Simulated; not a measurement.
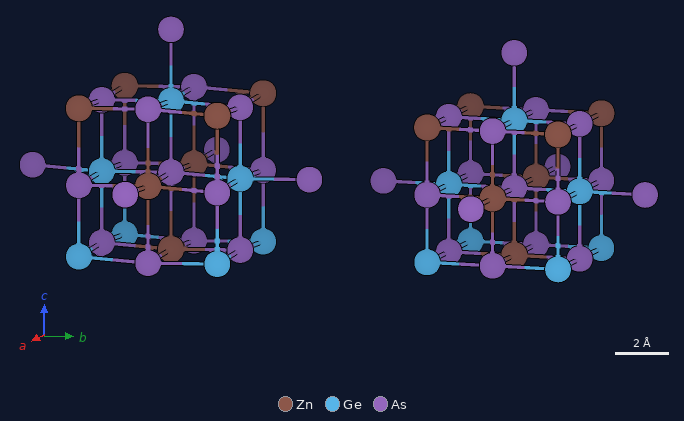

Two geometries of crystalline ZnGeAs₂ (built on the MgZrN2-141 type type), drawn at one scale. One is the start of a relaxation, the other its converged end. The picture is a ball-and-stick view of the atoms within 5.8 Å of the atom that moves most (axes of the conventional cell (2 times the calculation's cell)), seen slightly off an axis. Lengths and directions refer to the drawn axes.

All numbers below come from an electronic-structure code, DFT, PBEsol, plane waves, PAW. Set-up: plane-wave cutoff 420 eV; k-point mesh 6 × 6 × 6; occupations fermi dirac; smearing width 0.03 eV; no spin polarisation; cell and atoms relaxed; force threshold 0.01 eV/Å; at most 120 steps.

**Which geometry has the lower energy?**

The right one is the relaxed one. The largest moves relative to the cell, 0.10 Å, are those of As atoms. Zn and Ge stay in place. The drawn cell changes as follows: a = b 5.594 → 5.288 Å (−5.5 %), c 11.531 → 10.484 Å (−9.1 %); the volume changes by −18.7 %. Some distances before and after: As–Zn 2.991 → 2.617 Å, As–Zn 2.799 → 2.644 Å, As–Ge 2.799 → 2.644 Å, As–Ge 2.774 → 2.625 Å. Bond angles that change, for instance: As–Ge–As 175.6° → 179.8°, Zn–As–Zn 175.6° → 179.8°, Ge–As–Ge 175.6° → 179.8°. The space group stays I4_1/amd (No. 141). Over 5 accepted moves (6 points after the start) the energy falls by 170 meV per atom. Largest force component: 0.0047 eV/Å at the start, 0.0021 eV/Å at the end. The pressure goes from −10.45 to −0.01 GPa. At 1 point the geometry stayed and the basis and grid were re-selected for the new cell (energy shift of 0.9 meV per atom at most each time).

Time and hardware: the PBEsol relaxation behind this (8 atoms in its input) needed 80 s of wall time on 4 threads of Intel Xeon at 2.5 GHz (Skylake/Cascade Lake), with a peak memory of 0.88 GiB. Command: `dft run input.yaml --threads 4 --pin off --max-ram 4608MiB --backend cpu --events-out ev --progress --plain --runs-dir out`. The host was shared, and the program was a development build.
